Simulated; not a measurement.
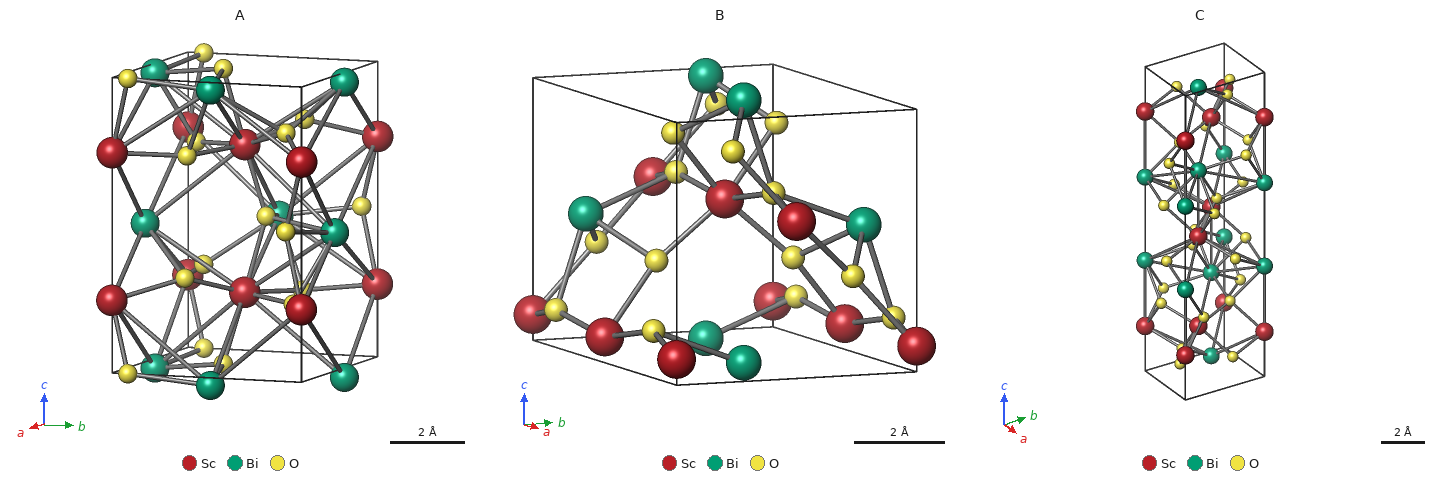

Three structures of ScBiO₃, each relaxed to rest (conventional cells in solid outline, small ones repeated, each panel with its own scale). Method: DFT, PBEsol, plane waves, PAW, without spin polarisation.

Question: What are the structures shown?

Answer: A: 20 atoms a cell on a primitive orthorhombic lattice, Pna2_1; B: 20 atoms a cell on a base-centred orthorhombic lattice, Ama2; C: 30 atoms a cell on a rhombohedral (trigonal R) lattice, R-3.

Question: Rank them by energy, lowest first.

Answer: A, then B (+15 meV/atom) and C (+53 meV/atom), energies at zero smearing.

Question: Collect the results in a table.

Answer:
| panel | structure | E − E(lowest) (meV/atom) | volume (Å³/atom) | gap (eV) |
| --- | --- | --- | --- | --- |
| A | Pna2_1 | 0 | 13.2 | 2.94 |
| B | Ama2 | 15 | 14.1 | 2.67 |
| C | R-3 | 53 | 13.6 | 2.21 |

Some of these may be structure types tried for this composition rather than known phases, and the most stable form need not be among them. Gaps are taken on the k-mesh or band path of each run.

Time and hardware: 3 timed runs behind this (PBEsol relaxation; inputs of 10 to 20 atoms) took 1.9 to 6.3 min of wall time each, on 2 to 4 threads of AMD EPYC 7R13 (Zen 3) or Arm Neoverse V1, plus one NVIDIA H100 GPU for one of the runs. The hosts were shared, so the times are rough. The program was a development build.
